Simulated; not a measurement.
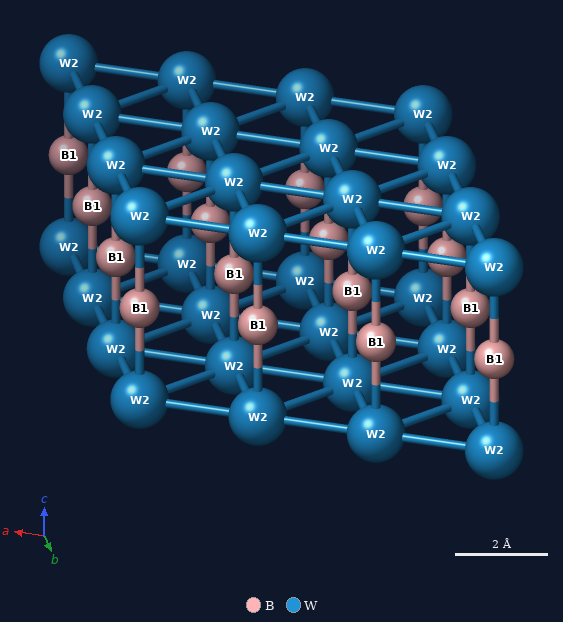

The input geometry of run A (ball-and-stick view of the cell of the calculation, repeated 3 × 3 × 1, seen at an oblique angle; atoms are numbered from 1 in the order of the input). Near neighbours in the crystal (not all of them lie inside the picture): B has 2 W at 2.20 Å; W has 2 B at 2.20 Å and 6 W at 2.73 Å.

# Two runs on WB

System: WB (2 atoms in the cell).
Method of run A: DFT PBE, scalar-relativistic, plane waves, PAW, no spin polarisation.

The structure was made by a generator, so it may or may not be a known phase. Text and figures count atoms from 1; the logs count them from 0 in places.

## Input file, run A
```yaml
crystal:
  lattice:
    - [2.7334313532, 0.0, 0.0]
    - [-1.3667156766, 2.3672209914, 0.0]
    - [0.0, 0.0, 4.3998700477]
  atoms:
    - { symbol: B, position: [0.0, 0.0, 0.5] }
    - { symbol: W, position: [0.0, 0.0, 0.0] }
basis:
  ecutwfc: 420
kpoints:
  mp_grid: { grid: [24, 24, 12] }
hamiltonian:
  xc: pbe
scf:
  occupations: { method: gaussian, width: 0.1 }
output:
  forces: true
  stress: true
  eigenvalues: true
  write_density: true
  write_potential: true
  elf: true
  volumetric_format: npy
relax:
  adjacent_minimum: "off"
  f_tol: 0.01
  max_steps: 80
  cell: { stress_tol: 0.05 }
```

Command:
```bash
dft run input.yaml --threads 1 --pin off --max-ram 2560MiB --backend cpu --events-out ev --progress --plain --runs-dir out
```

Hardware: 1 thread of Intel Xeon @ 2.50GHz (Skylake/Cascade Lake), 128 GiB of memory available, shared host.

## Output, shortened to warnings, some set-up lines, iterations and results (run A)
```
Basis set: ecut = 420 eV, 573 PW (Γ), exchange–correlation on 40×40×60 points (8 copies of the dense FFT grid, shifted against one another)
Symmetry: 24 space group operations
k-points: 427 of 6912
Initial density: superposition of atomic densities (neutral atoms: chi_scale 0, normalization atom), corrected by the library's trained network
[...]
SCF iter   1: F=—  HF=-10537.567201 eV  |F-HF|=—  |Δ(HF+E_count)|=         —  Δρ=7.34e-3  dr2=1.18e-2  ethr=1.77e-3  ⟨swp⟩=5.0  Hψ=27571  notcnv=0
SCF iter   2: F=—  HF=-10537.566815 eV  |F-HF|=—  |Δ(HF+E_count)|=   3.86e-4  Δρ=4.50e-3  dr2=7.05e-3  ethr=6.92e-5  ⟨swp⟩=1.0  Hψ=8967  notcnv=0
SCF iter   3: F=—  HF=-10537.565546 eV  |F-HF|=—  |Δ(HF+E_count)|=   1.27e-3  Δρ=7.11e-4  dr2=3.59e-4  ethr=4.15e-5  ⟨swp⟩=2.2  Hψ=6804  notcnv=0
SCF iter   4: F=—  HF=-10537.565489 eV  |F-HF|=—  |Δ(HF+E_count)|=   5.71e-5  Δρ=1.33e-4  dr2=3.16e-6  ethr=2.11e-6  ⟨swp⟩=1.4  Hψ=5873  notcnv=0
SCF iter   5: F=—  HF=-10537.565488 eV  |F-HF|=—  |Δ(HF+E_count)|=   1.08e-6  Δρ=2.58e-5  dr2=9.36e-8  ethr=1.86e-8  ⟨swp⟩=2.3  Hψ=7893  notcnv=0
[... 32 lines ...]
SCF iter   6: F=-10537.568191 eV  HF=-10537.568191 eV  |F-HF|=5.46e-12  |Δ(HF+E_count)|=  1.82e-12  Δρ=7.95e-9  dr2=5.91e-15  ethr=1.00e-12  ⟨swp⟩=1.0  Hψ=5551  notcnv=0
SCF iter   7: F=-10537.568191 eV  HF=-10537.568191 eV  |F-HF|=3.64e-12  |Δ(HF+E_count)|=  9.09e-12  Δρ=1.56e-9  dr2=1.15e-15  ethr=1.00e-12  ⟨swp⟩=1.0  Hψ=5551  notcnv=0
SCF iter   8: F=-10537.568191 eV  HF=-10537.568191 eV  |F-HF|=1.82e-12  |Δ(HF+E_count)|=  1.82e-12  Δρ=4.37e-10  dr2=5.29e-17  ethr=1.00e-12  ⟨swp⟩=2.7  Hψ=15209  notcnv=0
SCF 5 converged in 8 iterations: F = -10537.568191 eV  dr2 = 5.29e-17
relax step   5: F+E_penalty+E_count = -10537.56819144 eV  Δ(F+E_penalty+E_count) = -3.773e-5 eV  max|allowed force component| = 3.903e-32 eV/Å  Δτ_max = 0.0000 Å  P = -0.000 …
basis re-selected at this cell: Δ(F+E_penalty+E_count) = -3.773e-5 eV, ΔP = +0.000 GPa vs the last step (what re-selecting the basis moved, of the pressure what is left beyond the Pulay correction that the steps carried, after the strain that the cell walked since its last selection, with what the …
SCF converged after 8 iterations
Free energy (F): -10537.568191 eV
Harris-Foulkes:  -10537.568191 eV  (|F-HF|=1.82e-12)
Internal energy: -10537.562477 eV  (E = F + TS)
E sigma→0 (E₀):  -10537.565334 eV
Entropy (-TS):   -0.005715 eV (-2.857 meV/atom)
Fermi energy:    14.192315 eV
--- Per-component energies (eV) ---
  E_band       = -164.927039
  E_kinetic    = 487.868611
  E_local      = -1084.823037  (includes V_loc(G=0)·N_el)
  E_nonlocal   = 16.241200
  E_hartree    = 407.785429
  E_xc         = -295.459641
  E_vxc        = -272.189239  (∫ρ·V_xc dr)
  E_paw        = -8641.057836  (= ΣΔE_a)
  E_vpaw       = -127.595365  (= ΣTr[D̂ρ^β])
  E_aug_tail   = -0.000065  (compensation charges beyond the density's cutoff)
  E_ewald      = -1428.117136
  E_smearing   = -0.005715  (= −TS)
  E_closure    = -0.000000  (closes the sum)
  Σ components = -10537.568191   (vs F -10537.568191, Δ=0.00e0)
--- Forces (eV/Å), atoms counted from 1 ---
  atom   1  B     -0.00000000     0.00000000     0.00000000
  atom   2  W      0.00000000    -0.00000000     0.00000000
  max |Σ_I F_I| component: 5.34e-32 eV/Å
--- Stress (GPa, compression-positive) ---
       -0.002792       0.000000      -0.000000
        0.000000      -0.002792      -0.000000
       -0.000000      -0.000000       0.005116
  P = ⅓ Tr σ = -0.0002 GPa (-0.002 kbar)
--- Relaxed structure (4 steps of the walk, 4 accepted, 1 SCFs on fresh bases) ---
  F+E_penalty+E_count = -10537.56819144 eV   max|allowed force component| = 3.903e-32 eV/Å   (the final SCF, on the basis selected at the relaxed cell)
  cell:  # Å, volume = 28.5142 Å³
    - [2.7270251521286815, -2.758500275887255e-33, 2.6435627643919525e-33]
    - [-1.3635125760643407, 2.361673058502561, -1.4710895894000228e-33]
    - [4.255212999067226e-33, -2.7751389124351476e-34, 4.427436582886164]
  atoms:
    - { symbol: B, position: [3.1635486855975944e-34, -5.084891607594416e-36, 0.49999999999999994] }
    - { symbol: W, position: [-3.1635486855975952e-34, 5.084891607594428e-36, -1.0829116277703931e-36] }
```

The input of run B differs as follows (lines with − go, lines with + come):
```diff
+  hubbard: { sites: [{ species: W, l: d, u_eff: 4.0 }], double_counting: fll }
-  write_density: true
-  write_potential: true
-  elf: true
-  volumetric_format: npy
```

How does run B compare with run A?

The total energies belong to different models, so their difference says nothing on which is more stable or more accurate. The volume per atom goes from 14.26 to 14.39 Å³. The SCF takes 28 iterations over all geometry steps against 32. On the same kind of shared host run B took about 1.8 times as long. The two runs start from different initial densities, which also moves the count.

## Output, shortened to warnings, some set-up lines, iterations and results (run B)
```
Basis set: ecut = 420 eV, 573 PW (Γ), exchange–correlation on 40×40×60 points (8 copies of the dense FFT grid, shifted against one another)
Symmetry: 24 space group operations
k-points: 427 of 6912
Initial density: superposition of atomic densities (chi_scale 0.1, normalization cell, long waves of neutral atoms under a Hubbard term (reshape's long-wave potential 0.00 eV rms, cloud 2.46 Å wide))
[...]
SCF iter   1: F=—  HF=-10532.698720 eV  |F-HF|=—  |Δ(HF+E_count)|=         —  Δρ=6.97e-2  dr2=1.38e0  ethr=3.10e-3  ⟨swp⟩=5.0  Hψ=26922  notcnv=0
SCF iter   2: F=—  HF=-10532.682456 eV  |F-HF|=—  |Δ(HF+E_count)|=   1.63e-2  Δρ=3.45e-2  dr2=1.95e-1  ethr=3.10e-3  ⟨swp⟩=2.0  Hψ=10662  notcnv=0  defer=178
SCF iter   3: F=—  HF=-10532.862493 eV  |F-HF|=—  |Δ(HF+E_count)|=   1.80e-1  Δρ=2.37e-2  dr2=4.55e-1  ethr=1.15e-3  ⟨swp⟩=2.1  Hψ=9057  notcnv=0  defer=177
SCF iter   4: F=—  HF=-10532.807866 eV  |F-HF|=—  |Δ(HF+E_count)|=   5.46e-2  Δρ=3.79e-3  dr2=3.36e-3  ethr=1.15e-3  ⟨swp⟩=2.0  Hψ=10368  notcnv=0  defer=173
SCF iter   5: F=—  HF=-10532.809023 eV  |F-HF|=—  |Δ(HF+E_count)|=   1.16e-3  Δρ=5.47e-4  dr2=3.37e-5  ethr=1.97e-5  ⟨swp⟩=2.6  Hψ=8490  notcnv=0  defer=174
[... 28 lines ...]
SCF iter   3: F=—  HF=-10532.813460 eV  |F-HF|=—  |Δ(HF+E_count)|=   8.34e-7  Δρ=2.24e-5  dr2=9.53e-8  ethr=3.29e-10  ⟨swp⟩=2.0  Hψ=7362  notcnv=0
SCF iter   4: F=—  HF=-10532.813460 eV  |F-HF|=—  |Δ(HF+E_count)|=   3.14e-7  Δρ=1.34e-6  dr2=1.40e-10  ethr=3.29e-10  ⟨swp⟩=2.2  Hψ=7078  notcnv=0
SCF iter   5: F=-10532.813460 eV  HF=-10532.813460 eV  |F-HF|=0.00e0  |Δ(HF+E_count)|=  3.97e-10  Δρ=2.67e-7  dr2=1.08e-11  ethr=1.00e-12  ⟨swp⟩=6.3  Hψ=23246  notcnv=0
SCF 5 converged in 5 iterations: F = -10532.813460 eV  dr2 = 1.08e-11
relax step   5: F+E_penalty+E_count = -10532.81346018 eV  Δ(F+E_penalty+E_count) = -2.067e-4 eV  max|allowed force component| = 3.544e-32 eV/Å  Δτ_max = 0.0000 Å  P = +0.003 …
basis re-selected at this cell: Δ(F+E_penalty+E_count) = -2.067e-4 eV, ΔP = +0.004 GPa vs the last step (what re-selecting the basis moved, of the pressure what is left beyond the Pulay correction that the steps carried, after the strain that the cell walked since its last selection, with what the …
SCF converged after 5 iterations
Free energy (F): -10532.813460 eV
Harris-Foulkes:  -10532.813460 eV  (|F-HF|=0.00e0)
Internal energy: -10532.807873 eV  (E = F + TS)
E sigma→0 (E₀):  -10532.810666 eV
Entropy (-TS):   -0.005588 eV (-2.794 meV/atom)
Fermi energy:    14.157224 eV
--- Per-component energies (eV) ---
  E_band       = -167.818205
  E_kinetic    = 487.928016
  E_local      = -1089.597765  (includes V_loc(G=0)·N_el)
  E_nonlocal   = 15.831929
  E_hartree    = 409.043998
  E_xc         = -295.390546
  E_vxc        = -272.073345  (∫ρ·V_xc dr)
  E_hubbard    = 4.654252  (on-site DFT+U / exact-exchange correction)
  E_vhub       = -0.416216  (the Hubbard potential's part of the band-sum identity)
  E_paw        = -8641.034187  (= ΣΔE_a)
  E_vpaw       = -127.578721  (= ΣTr[D̂ρ^β])
  E_aug_tail   = -0.000064  (compensation charges beyond the density's cutoff)
  E_ewald      = -1424.243505
  E_smearing   = -0.005588  (= −TS)
  E_closure    = 0.000000  (closes the sum)
  Σ components = -10532.813460   (vs F -10532.813460, Δ=0.00e0)
--- Forces (eV/Å), atoms counted from 1 ---
  atom   1  B      0.00000000    -0.00000000     0.00000000
  atom   2  W     -0.00000000    -0.00000000     0.00000000
  max |Σ_I F_I| component: 9.35e-32 eV/Å
--- Stress (GPa, compression-positive) ---
       -0.008316       0.000000       0.000000
       -0.000000      -0.008316      -0.000000
        0.000000      -0.000000       0.026130
  P = ⅓ Tr σ = 0.0032 GPa (0.032 kbar)
Occupation matrices written to [file]
--- Relaxed structure (4 steps of the walk, 4 accepted, 1 SCFs on fresh bases) ---
  F+E_penalty+E_count = -10532.81346018 eV   max|allowed force component| = 3.544e-32 eV/Å   (the final SCF, on the basis selected at the relaxed cell)
  cell:  # Å, volume = 28.7734 Å³
    - [2.7364767215181796, 1.3792501379436275e-33, -2.9021721652563826e-33]
    - [-1.3682383607590898, 2.369858357699498, 1.5008554850295402e-33]
    - [-4.671483835932499e-33, 9.250463041450492e-35, 4.4368801657727905]
  atoms:
[...]
```

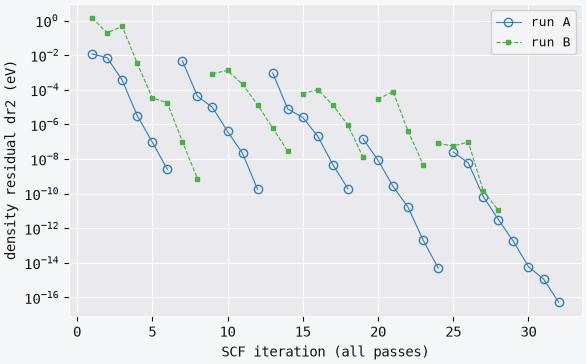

Convergence of the two runs: density residual dr2 against the SCF iteration. A break in a curve parts two SCF passes. Run A takes 32 iterations in all, and run B takes 28.

## The two runs side by side

| quantity | run A | run B |
| --- | --- | --- |
| outcome | converged | converged |
| free energy per atom (eV) | −5268.7841 | −5266.4067 |
| energy per atom, smearing taken to zero (eV) | −5268.7827 | −5266.4053 |
| gap on the mesh (eV) | 0.00 | 0.00 |
| pressure (GPa) | 0.00 | 0.00 |
| volume per atom (Å³) | 14.26 | 14.39 |
| largest force (eV/Å) | 0.000 | 0.000 |
| SCF iterations | 32 | 28 |
| irreducible k-points | 427 | 427 |
| wall time (shared host) | 50 s | 89 s |

For both runs: Spin–orbit coupling is left out, which matters for W.
